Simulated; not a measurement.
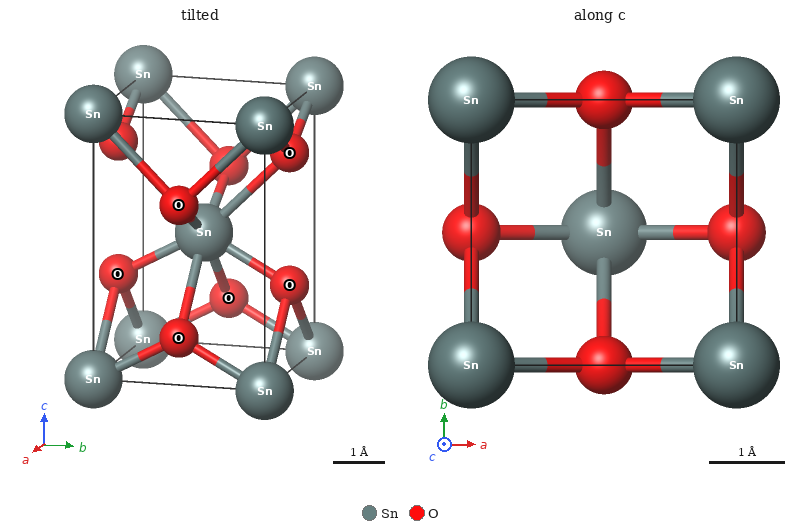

This ball-and-stick model is shown slightly off an axis and along the c axis. The wireframe shows the conventional unit cell.

SnO2, space group P4_2/nmc (No. 137), a = 3.549 Å, b = 3.549 Å, c = 5.429 Å, α = 90.00°, β = 90.00°, γ = 90.00°. Source of the structure: a structure type filled with these elements by a generator (whether the compound takes this form wasn't checked). Earlier steps of the study may have refined or changed the cell and positions. It was the input of a calculation with the program.

This one geometry was computed with an electronic-structure code (DFT, plane waves, PAW) at five levels of theory: HSE06, PBE, r2SCAN, PBE0 and PBE with spin-orbit coupling. It was relaxed beforehand with r2SCAN.

Which level gives the highest pressure at this volume, and what does that say about its equilibrium volume?

Highest: PBE (8.3 GPa) and PBE with spin-orbit coupling (8.2 GPa), which points to the largest equilibrium volume. Lowest, with the smallest volume: HSE06 (-2.1 GPa) and PBE0 (-2.2 GPa). Levels within 0.5 GPa of each other can't be told apart.

How does the band gap change with the level of theory?

PBE: a gap of 1.13 eV, indirect; PBE with spin-orbit coupling: a gap of 1.13 eV, indirect; r2SCAN: a gap of 1.70 eV, indirect; HSE06: a gap of 2.62 eV, indirect; PBE0: a gap of 3.32 eV, indirect.

Collect the results in a table.

| level | cutoff (eV) | k-mesh of the run's cell | gap (eV) | pressure (GPa) |
| --- | --- | --- | --- | --- |
| HSE06 | 420 | 4×4×4 | 2.62 | -2.1 |
| PBE | 420 | 8×8×6 | 1.13 | 8.3 |
| r2SCAN | 500 | 8×8×6 | 1.70 | 0.0 |
| PBE0 | 420 | 4×4×4 | 3.32 | -2.2 |
| PBE with spin-orbit coupling | 420 | 8×8×6 | 1.13 | 8.2 |

Gaps are taken on the k-mesh, the band path or extra points of each run.

Timing: 5 timed runs behind this (inputs of 6 atoms) needed 4.4 to 23 s of wall time each (median 5.9 s), on 2 threads of AMD EPYC 7R13 (Zen 3), plus one NVIDIA H100 GPU for 3 of the runs. Of these: PBE band structure, 4.4 s on 2 threads; r2SCAN single point, 5.9 s on 2 threads; HSE06 single point, 22 s on one NVIDIA H100 GPU, with 2 threads; PBE0 single point, 23 s on one NVIDIA H100 GPU, with 2 threads. Each time covers all that its run computed. The hosts were shared, and the program was a development build.
